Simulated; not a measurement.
# GaAs (Fm-3m): a series of runs

Runs on GaAs. Level: HF. Tasks: single point, relaxation of cell and atoms.

All numbers are computed with an electronic-structure code; they aren't measurements. Logs are shortened: lines on timing, memory, paths and dates and some standing lists are left out, and cuts for length are marked.

## Step 1: The structure

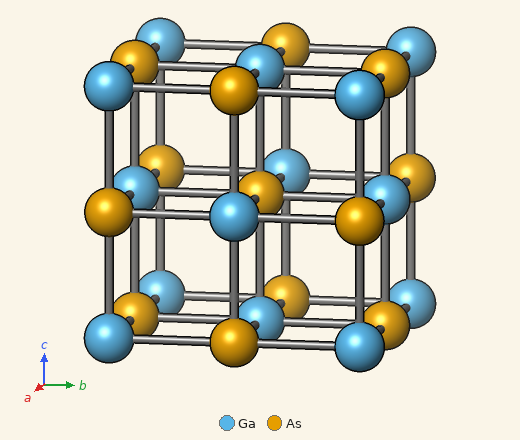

The structure, seen slightly off an axis (gallium blue, arsenic amber).

The cell was built by a generator and needn't be a form met in nature.

## Step 2: Single point, HF

Input file input:

```
crystal:
  lattice:
    - [0.0, 2.69589, 2.69589]
    - [2.69589, 0.0, 2.69589]
    - [2.69589, 2.69589, 0.0]
  atoms:
    - { symbol: Ga, position: [0.0, 0.0, 0.0] }
    - { symbol: As, position: [0.5, 0.5, 0.5] }
hamiltonian:
  xc: hf
  pseudopotentials: { kind: paw }
kpoints:
  mp_grid: { grid: [5, 5, 5] }
scf:
  occupations: { method: fermi_dirac, width: 0.05 }
output:
  forces: true
  stress: true
  eigenvalues: true
  write_density: true
  write_potential: true
  elf: true
  volumetric_format: npy
```

Potentials or basis: built-in PAW.

Output:

```text
Warning: output.stress: scf.convergence.dr2_threshold = 1e-7 eV (the SCF's general default) is looser than the 2e-10 eV advised for a printed stress (1e-10 eV for each atom of the cell: 2). What an SCF threshold leaves in a stress goes as its square root, and in the free energy as the threshold itself, and one threshold admits the most on a small cell: of the crystals measured, under no hybrid functional and no lock of the moments, on runs that ended without the residual-converged pass, on stresses that held no estimate of that error, the worst erred by over 100 MPa in a component at 1e-7 eV an atom and by under 5 at 1e-10. Set scf.convergence.dr2_threshold to 2e-10 eV or tighter. The threshold is an SCF's pass mark: one that does not reach it within its budget of iterations ends unconverged, or closes short of it on a stop that the run arms, and scf.convergence.dr2_threshold's page says what that costs each kind of run
Warning: output.stress: scf.exx.energy_threshold = 1e-6 eV is looser than the 2e-8 eV advised for a stress under a hybrid functional (1e-8 eV for each atom of the cell: 2). Every SCF of the exchange loop can meet its threshold on dr2 while the loop round them stops early: no threshold on dr2 bounds what that leaves in the stress. Set scf.exx.energy_threshold to 2e-8 eV or tighter. The threshold is the loop's pass mark: a loop that does not reach it within its budget of cycles ends unconverged, and scf.exx.energy_threshold's page has the law
GPUs: using 1 of 1 available (devices: 1).
Engine: dft, x86_64-unknown-linux-gnu
Pseudopotentials: kind: paw
Pseudopotential: Ga, paw, valence charge 13, recommended cutoff 420 eV (normal), Ga.paw
Pseudopotential: As, paw, valence charge 15, recommended cutoff 420 eV (normal), As.paw
Functional definition: HF
  exchange = exact_x
  correlation = 0
device memory: the entry about to start is reckoned to put 0.5 GiB on a device that reports 45.3 GiB free (of which the cap on the GPU budget leaves the run 18.0 GiB)
GPU FFT provider: cuFFT
GPU libraries: cuBLAS 13.8.2, cuFFT 12.4.0, cuSOLVER 12.3.4
Crystal: 2 atoms, lattice volume = 39.187 Å³
Basis set: ecut = 420 eV, 749 PW (Γ)
Bands: 18, of which v1, the nominal top of the filled ones, is band 14 counted from 1 (13 counted from 0)
Symmetry: 48 space group operations
Space group: Fm-3m (ITA 225), of the structure as read, at distance tolerance 3.4e-5 Å
k-points: 10 of 125
Non-local potential: Ga, projectors of the file, l = 0: 2, l = 1: 2, l = 2: 3, l = 3: 1
Non-local potential: As, projectors of the file, l = 0: 2, l = 1: 2, l = 2: 3, l = 3: 1
PAW form: soft (Blöchl's): semilocal exchange-correlation on the pseudo side does not see the compensation charge
PAW frozen core: Ga, regenerated for the run's functional, and the local potential with it (the file was generated under x = pbe(κ = 0.804, μ = 0.2195149727645171), c = pbe(β = 0.06672455060314922))
PAW frozen core: As, regenerated for the run's functional, and the local potential with it (the file was generated under x = pbe(κ = 0.804, μ = 0.2195149727645171), c = pbe(β = 0.06672455060314922))
PAW one-centre angular grid: Ga, 590 points (default); XC on 64 Gauss nodes
PAW one-centre angular grid: As, 590 points (default); XC on 64 Gauss nodes
Initial density: superposition of atomic densities (neutral atoms: chi_scale 0, normalization atom), corrected by the library's trained network
Initial wavefunctions: pseudopotential atomic-orbital guess
GPU buffer pool allocated for 19683 grid points (all kernels)
GPU transforms: local potential and band sums: pruned to the plane-wave sphere, on 25×25×25
Functional: x = pbe(κ = 0.804, μ = 0.2195149727645171), c = none, warm-up for x = 0 pbe(κ = 0.804, μ = 0.2195149727645171) + 1 exact, c = none
SCF iter   1: F=—  HF=-8553.914434 eV  |F-HF|=—  |Δ(HF+E_count)|=         —  Δρ=8.79e-3  dr2=1.59e-2  ethr=1.77e-3  ⟨swp⟩=6.6  Hψ=773  notcnv=0
preconditioner: auto → none  [insulator: Δε(μ)=0.177 eV  Ē_g=15.311 eV  σ=0.050 eV  W_gap=0.55  n_scr=14 (ndim 8)  ℏωp=25.2 eV  f_vac=0.000  D(μ)=2.37/eV (n_scr^D=26)]
SCF iter   2: F=—  HF=-8553.903256 eV  |F-HF|=—  |Δ(HF+E_count)|=   1.12e-2  Δρ=2.66e-3  dr2=3.41e-3  ethr=5.66e-5  ⟨swp⟩=4.2  Hψ=544  notcnv=0
SCF iter   3: F=—  HF=-8553.902531 eV  |F-HF|=—  |Δ(HF+E_count)|=   7.25e-4  Δρ=1.70e-3  dr2=9.28e-4  ethr=1.22e-5  ⟨swp⟩=3.2  Hψ=382  notcnv=0
iter 4 solved again at ethr=5.55e-8 eV; its pass at ethr=3.31e-6 eV (dr2=1.55e-5 eV) is discarded
SCF iter   4: F=—  HF=-8553.902456 eV  |F-HF|=—  |Δ(HF+E_count)|=   7.44e-5  Δρ=2.57e-4  dr2=1.66e-5  ethr=5.55e-8  ⟨swp⟩=3.9  Hψ=817  notcnv=0
SCF iter   5: F=—  HF=-8553.902449 eV  |F-HF|=—  |Δ(HF+E_count)|=   7.48e-6  Δρ=9.87e-5  dr2=2.06e-6  ethr=5.55e-8  ⟨swp⟩=4.0  Hψ=518  notcnv=0
SCF iter   6: F=—  HF=-8553.902451 eV  |F-HF|=—  |Δ(HF+E_count)|=   2.37e-6  Δρ=1.25e-5  dr2=7.71e-8  ethr=7.36e-9  ⟨swp⟩=3.1  Hψ=369  notcnv=0
SCF iter   7: F=—  HF=-8553.902451 eV  |F-HF|=—  |Δ(HF+E_count)|=   2.60e-8  Δρ=3.67e-6  dr2=2.10e-9  ethr=2.75e-10  ⟨swp⟩=4.0  Hψ=515  notcnv=0
SCF iter   8: F=-8553.902451 eV  HF=-8553.902451 eV  |F-HF|=3.78e-10  |Δ(HF+E_count)|=  4.47e-10  Δρ=6.63e-7  dr2=1.85e-10  ethr=7.50e-12  ⟨swp⟩=4.0  Hψ=469  notcnv=0
SCF 1 converged in 8 iterations: F = -8553.902451 eV  dr2 = 1.85e-10
device memory: the entry about to start is reckoned to put 1.1 GiB on a device that reports 45.3 GiB free (of which the cap on the GPU budget leaves the run 18.0 GiB)
GPU FFT provider: cuFFT
[... 73 lines left out ...]
SCF iter   2: F=—  HF=-8560.545490 eV  |F-HF|=—  |Δ(HF+E_count)|=   1.77e-5  Δρ=5.33e-5  dr2=7.66e-5  ethr=1.16e-7  ⟨swp⟩=3.9  Hψ=421  notcnv=0
SCF iter   3: F=—  HF=-8560.545490 eV  |F-HF|=—  |Δ(HF+E_count)|=   4.53e-8  Δρ=4.77e-5  dr2=7.63e-5  ethr=1.53e-9  ⟨swp⟩=3.9  Hψ=464  notcnv=0
SCF iter   4: F=—  HF=-8560.545490 eV  |F-HF|=—  |Δ(HF+E_count)|=   9.10e-8  Δρ=2.17e-5  dr2=7.61e-5  ethr=1.20e-9  ⟨swp⟩=2.4  Hψ=328  notcnv=0
SCF iter   5: F=—  HF=-8560.545793 eV  |F-HF|=—  |Δ(HF+E_count)|=   3.03e-4  Δρ=2.01e-4  dr2=3.54e-5  ethr=2.64e-10  ⟨swp⟩=5.2  Hψ=783  notcnv=0
SCF iter   6: F=—  HF=-8560.545789 eV  |F-HF|=—  |Δ(HF+E_count)|=   3.59e-6  Δρ=1.61e-4  dr2=2.65e-5  ethr=2.64e-10  ⟨swp⟩=3.6  Hψ=421  notcnv=0
SCF iter   7: F=—  HF=-8560.545785 eV  |F-HF|=—  |Δ(HF+E_count)|=   4.45e-6  Δρ=2.29e-5  dr2=1.34e-5  ethr=2.64e-10  ⟨swp⟩=4.0  Hψ=628  notcnv=0
SCF iter   8: F=—  HF=-8560.545785 eV  |F-HF|=—  |Δ(HF+E_count)|=   5.12e-8  Δρ=2.09e-6  dr2=1.31e-5  ethr=2.64e-10  ⟨swp⟩=4.0  Hψ=407  notcnv=0
SCF iter   9: F=—  HF=-8560.545811 eV  |F-HF|=—  |Δ(HF+E_count)|=   2.57e-5  Δρ=9.07e-5  dr2=8.27e-6  ethr=2.46e-12  ⟨swp⟩=5.7  Hψ=872  notcnv=0  defer=2
SCF iter  10: F=—  HF=-8560.545809 eV  |F-HF|=—  |Δ(HF+E_count)|=   1.89e-6  Δρ=1.36e-6  dr2=2.97e-6  ethr=2.46e-12  ⟨swp⟩=5.0  Hψ=736  notcnv=0
Mixer restart at iter 10: flushing history
SCF iter  11: F=—  HF=-8560.545814 eV  |F-HF|=—  |Δ(HF+E_count)|=   5.63e-6  Δρ=4.30e-5  dr2=1.96e-6  ethr=1.11e-12  ⟨swp⟩=5.3  Hψ=850  notcnv=0
SCF iter  12: F=-8560.545815 eV  HF=-8560.545815 eV  |F-HF|=9.80e-8  |Δ(HF+E_count)|=   8.27e-7  Δρ=1.95e-5  dr2=3.59e-7  ethr=1.11e-12  ⟨swp⟩=5.4  Hψ=832  notcnv=0
SCF 6 stopped early in 12 iterations: F = -8560.545815 eV  dr2 = 3.59e-7
hybrid outer 5: dexx = +1.883e-4 eV, tail = 1.12e-5 eV, Δε = 3.15e-2 eV (about 8.74e-3 eV left of the loop's levels)
GPU FFT provider: cuFFT
GPU libraries: cuBLAS 13.8.2, cuFFT 12.4.0, cuSOLVER 12.3.4
GPU buffer pool allocated for 19683 grid points (all kernels)
GPU transforms: local potential and band sums: pruned to the plane-wave sphere, on 25×25×25
Exchange kernel: α = 1.0000, full range, Wigner–Seitz truncation, v(0) = 9998.6909 eV·Å³, q-mesh 5×5×5, nearest image of the exchange supercell L = 19.06 Å, pair-density grid 18×18×18, without the augmentation charges, whose exchange is taken in its separable form by FFT convolution over the k-point mesh (sized by the pseudopotential files, 24×24×24 at the most), smooth part of the exact exchange by density-matrix convolution in up to 1.56 GiB of GPU memory as planned if the GPU has room (build and FFT work areas not counted)
Frozen-core exchange: fock
SCF iter   1: F=—  HF=-8560.545814 eV  |F-HF|=—  |Δ(HF+E_count)|=         —  Δρ=7.29e-6  dr2=3.13e-8  ethr=4.72e-8  ⟨swp⟩=4.5  Hψ=408  notcnv=0
preconditioner: auto → none  [insulator: Δε(μ)=1.617 eV  Ē_g=15.241 eV  σ=0.050 eV  W_gap=0.63  n_scr=14 (ndim 8)  ℏωp=14.5 eV  f_vac=0.000  D(μ)=1.20/eV (n_scr^D=14)]
SCF iter   2: F=-8560.545815 eV  HF=-8560.545815 eV  |F-HF|=5.38e-9  |Δ(HF+E_count)|=   1.08e-7  Δρ=5.09e-6  dr2=1.02e-8  ethr=4.13e-11  ⟨swp⟩=4.6  Hψ=667  notcnv=0
SCF 7 converged in 2 iterations: F = -8560.545815 eV  dr2 = 1.02e-8
  Residual-converged pass: ⟨swp⟩=2.0  Hψ=254  notcnv=0  max |occ|·‖R‖ = 2.3e-6 eV (tolerance 2.4e-6 eV)  dr2=1.02e-8  dr2_onsite=1.73e-9  max |Δocc| = 3.7e-13
hybrid outer 6: dexx = +1.042e-7 eV, tail = 3.19e-8 eV, Δε = 6.06e-4 eV (about 1.69e-4 eV left of the loop's levels)
hybrid SCF converged: 6 outer / 37 inner (+8 warm-up), last move |dexx| = 1.04e-7 eV, tail = 3.19e-8 eV
Stability not checked: this state was not tested for a lower state beside it, because the functional holds exact exchange (a hybrid, or Hartree-Fock), whose exchange loop this test does not read (fock_operator; see scf.lower_state_search)
Free energy (F): -8560.545815 eV
Frozen-core exchange: fock
Harris-Foulkes:  -8560.545815 eV  (|F-HF|=5.38e-9)
Internal energy: -8560.537344 eV  (E = F + TS)
E sigma→0 (E₀):  -8560.541579 eV
Entropy (-TS):   -0.008471 eV (-4.235 meV/atom)
Fermi energy:    10.233655 eV
--- Per-component energies (eV) ---
  E_band       = -566.018474
  E_kinetic    = 212.315209
  E_local      = -3402.492142  (includes V_loc(G=0)·N_el)
  E_nonlocal   = -254.194788
  E_hartree    = 1762.669452
  E_xc         = 0.000000
  E_vxc        = 0.000000  (∫ρ·V_xc dr)
  E_exx        = -484.937350  (= α·E_x^exact, valence–valence)
  E_paw        = -3411.586589  (= ΣΔE_a)
  E_vpaw       = 322.890244  (= ΣTr[D̂ρ^β])
  E_aug_tail   = -0.000154  (compensation charges beyond the density's cutoff)
  E_ewald      = -2979.704500
  E_core_change = -2.606483  (= ΣΔE_core)
  E_smearing   = -0.008471  (= −TS)
  E_closure    = 0.000000  (closes the sum)
  Σ components = -8560.545815   (vs F -8560.545815, Δ=-1.82e-12)
--- Forces (eV/Å), atoms counted from 1 ---
  atom   1  Ga     0.00000000    -0.00000000     0.00000000
  atom   2  As     0.00000000    -0.00000000    -0.00000000
  max |Σ_I F_I| component: 1.20e-28 eV/Å
--- Stress (GPa, compression-positive) ---
        1.800445      -0.000000      -0.000000
       -0.000000       1.800445       0.000000
        0.000000       0.000000       1.800445
  P = ⅓ Tr σ = 1.8004 GPa (18.004 kbar)
--- Band table (eV; the first three rows and the last of 10) ---
  k-point 0: bands = ["-40.4678", "-40.4678", "-40.4561", "-40.4561", "-40.4561", "-17.6058", "-17.6058", "-17.5421", "-17.5421", "-17.5421", "-9.8566", "8.9610", "8.9610", "8.9610", "14.5769", "22.2746", "22.2746", "22.2746"]
  k-point 1: bands = ["-40.4678", "-40.4678", "-40.4558", "-40.4557", "-40.4557", "-17.6135", "-17.6135", "-17.5423", "-17.5367", "-17.5367", "-9.0887", "4.1354", "9.2789", "9.2789", "17.1779", "20.4663", "20.4663", "21.4904"]
  k-point 2: bands = ["-40.4682", "-40.4682", "-40.4551", "-40.4547", "-40.4547", "-17.6276", "-17.6276", "-17.5429", "-17.5262", "-17.5262", "-7.1067", "-0.9361", "10.2081", "10.2081", "17.4120", "17.6003", "17.6003", "20.2242"]
  k-point 9: bands = ["-40.4685", "-40.4672", "-40.4555", "-40.4545", "-40.4540", "-17.6611", "-17.6139", "-17.5411", "-17.5290", "-17.5170", "-5.6355", "0.5510", "3.5892", "4.5882", "15.1940", "19.3931", "21.6278", "25.2760"]
```

It took 14 s on 1 × NVIDIA H100 80GB HBM3 with 2 threads of AMD EPYC 7R13 (Zen 3), shared host; peak memory 1.9 GiB.

What came out:

| Property | Result |
| --- | --- |
| Free energy | -8560.5458 eV |
| Pressure | 1.8 GPa |
| Band gap on the k mesh | none (metal or under the smearing width) |

Axes a, b and c in the maps are those of the conventional cell.

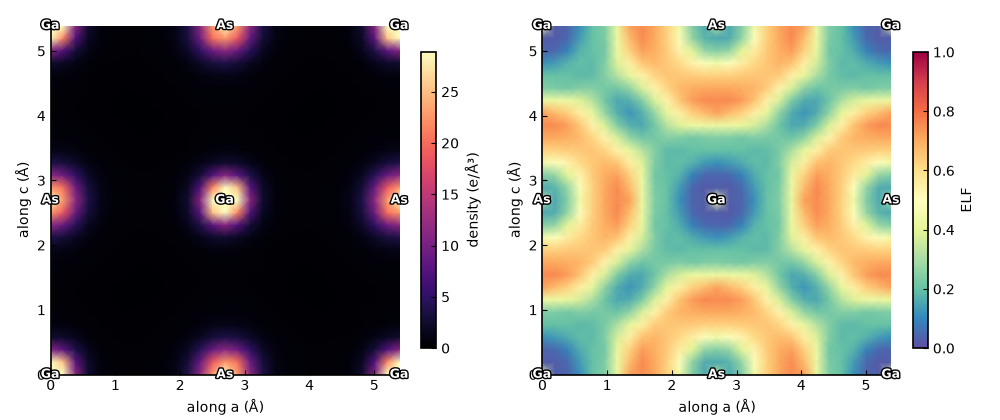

Density (left) and ELF (right) in the ac plane at y = 0.000 (fractional), which holds Ga and As. Only atoms in the plane are labelled; the density scale stops at 28.87 e/Å³. Both are smooth pseudo-fields of the valence electrons: close to the nuclei they are not physical.

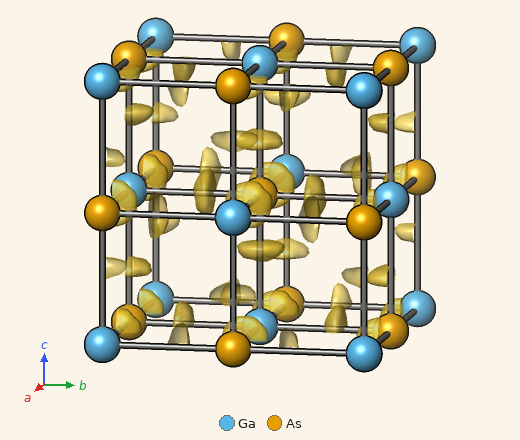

Surface of ELF = 0.70, just under the lower of the main maxima, in one cell; it is cut at the cell's faces.

ELF peaks at 0.76 on the As–Ga line, 1.2 Å from As.

Caveat: the k mesh is coarse (spacing up to 0.40 Å⁻¹), so the values aren't converged, least of all with exact exchange; the PAW data sets come from PBE, with cores solved anew for the run's functional, which leaves a small shift of forces and pressure; the thresholds are loose for stress.

## Step 3: Relaxation of cell and atoms, HF

input: that of step 2 with these lines changed.

```diff
@@ -19,5 +19,5 @@
   eigenvalues: true
-  write_density: true
-  write_potential: true
-  elf: true
-  volumetric_format: npy
+relax:
+  f_tol: 0.01
+  max_steps: 40
+  cell: { stress_tol: 0.05 }
```

Potentials or basis: built-in PAW.

Wall time 48 s (1 × NVIDIA H100 80GB HBM3 with 2 threads of AMD EPYC 7R13 (Zen 3), shared host); peak memory 2 GiB.

It converged, with:

| Item | Value |
| --- | --- |
| Free energy | -8560.5502 eV |
| Relaxed volume | 20.00 Å³/atom |
| Relaxed cell | a = 3.839 Å, b = 3.839 Å, c = 3.839 Å, α = 60.00°, β = 60.00°, γ = 60.00° |
| Space group after relaxing (to 0.05 Å) | Fm-3m (No. 225) |
| Energy gained by relaxing | 2.2 meV/atom |
| Ionic steps | 4 |
| Pressure after relaxing | 0.0 GPa |
| Band gap on the k mesh | none (metal or under the smearing width) |

Step by step:
| step | energy change (eV) | largest force (eV/Å) | volume (Å³) |
| --- | --- | --- | --- |
| 1 | 0.0000 | 0.0000 | 39.19 |
| 2 | -0.0015 | 0.0000 | 40.37 |
| 3 | -0.0030 | 0.0000 | 40.01 |
| 4 | -0.0044 | 0.0000 | 40.01 |

Final structure:
```cif
data_structure
_symmetry_space_group_name_H-M 'P 1'
_symmetry_Int_Tables_number 1
_cell_length_a 3.8389
_cell_length_b 3.8389
_cell_length_c 3.8389
_cell_angle_alpha 60.000
_cell_angle_beta 60.000
_cell_angle_gamma 60.000
_cell_volume 40.01
loop_
_atom_site_label
_atom_site_type_symbol
_atom_site_fract_x
_atom_site_fract_y
_atom_site_fract_z
_atom_site_occupancy
Ga1 Ga 0.00000 0.00000 0.00000 1
As1 As 0.50000 0.50000 0.50000 1
```

Levels at points of the mesh, in eV from the Fermi level:
| k point | band 12 | band 13 | band 14 | band 15 | band 16 | band 17 |
| --- | --- | --- | --- | --- | --- | --- |
| (0.00, 0.00, 0.00) | -1.26 | -1.26 | -1.26 | 4.05 | 12.01 | 12.01 |

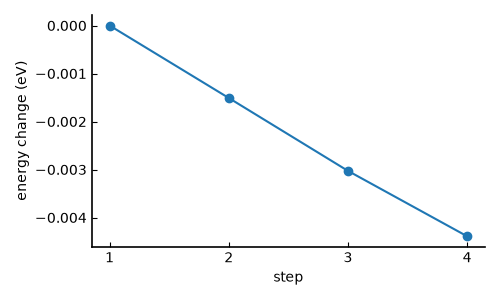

Energy along the run.

Caveat: the k mesh is coarse (spacing up to 0.40 Å⁻¹), so the values aren't converged, least of all with exact exchange; the plane-wave basis is chosen anew once the cell has moved, so the energies of steps on either side of that aren't comparable; the PAW data sets come from PBE, with cores solved anew for the run's functional, which leaves a small shift of forces and pressure.
